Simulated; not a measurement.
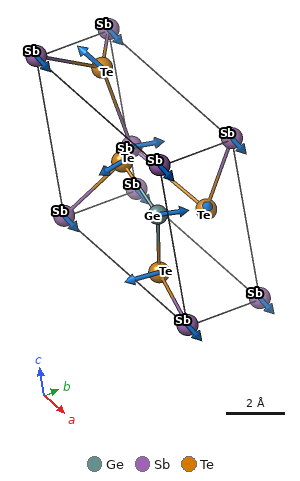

A relaxation of a crystal of GeSb2Te4 (built on the MnGa2Se4-82 type type). The starting structure is drawn; blue arrows show the displacements (the part carried along by the change of the cell is left out), magnified 2 times.

Style: ball-and-stick. Shown: the cell of the calculation, slightly off an axis.

Case: shaken.

The calculation used DFT, PBEsol, plane waves, PAW. (plane-wave cutoff 420 eV; k-point mesh 4 × 4 × 4; occupations fermi dirac; smearing width 0.05 eV; no spin polarisation; cell and atoms relaxed; force threshold 0.01 eV/Å; at most 120 steps)

Question: Describe the change and its energy.

Answer: After 22 accepted moves (26 points after the start) the energy has fallen by 1.178 eV per cell of the calculation. Largest force component: 1.1 eV/Å at the start, 0.0041 eV/Å at the end. Pressure: 1.35 GPa at the start and 0.00 GPa at the end. The line search rejected the trial steps at points 12, 15 of the run, counted from 0. At 2 points the geometry stayed and the basis and grid were re-selected for the new cell (energy shift of 36.3 meV per cell of the calculation at most each time). The atom that moves furthest relative to the cell is a Te atom (0.65 Å roughly along [−2 −3 −2]). Largest moves by element: Te 0.65 Å, Sb 0.61 Å, Ge 0.56 Å. The volume changes by +7.2 %, with a 6.499 → 6.025 Å (−7.3 %), b 6.406 → 6.060 Å (−5.4 %), c 6.468 → 7.594 Å (+17.4 %), α 112.4° → 116.0°, β 111.2° → 115.6°, γ 105.1° → 88.2°. Near-neighbour distances that change, for instance: Sb–Te 3.381 → 4.965 Å, Sb–Te 3.587 → 4.900 Å, Ge–Te 3.971 → 3.175 Å, Ge–Te 2.511 → 3.286 Å. New bonds form: Sb–Te (3.95 → 3.22 Å). Among the angles between lasting bonds that change: Te–Sb–Te 152.4° → 107.7°, Ge–Te–Sb 123.7° → 163.4°, Te–Sb–Te 133.9° → 94.3°. The space group stays P1 (No. 1). Cost: 4.7 min on 4 threads of Arm Neoverse V1 (shared host), peak memory 0.89 GiB.
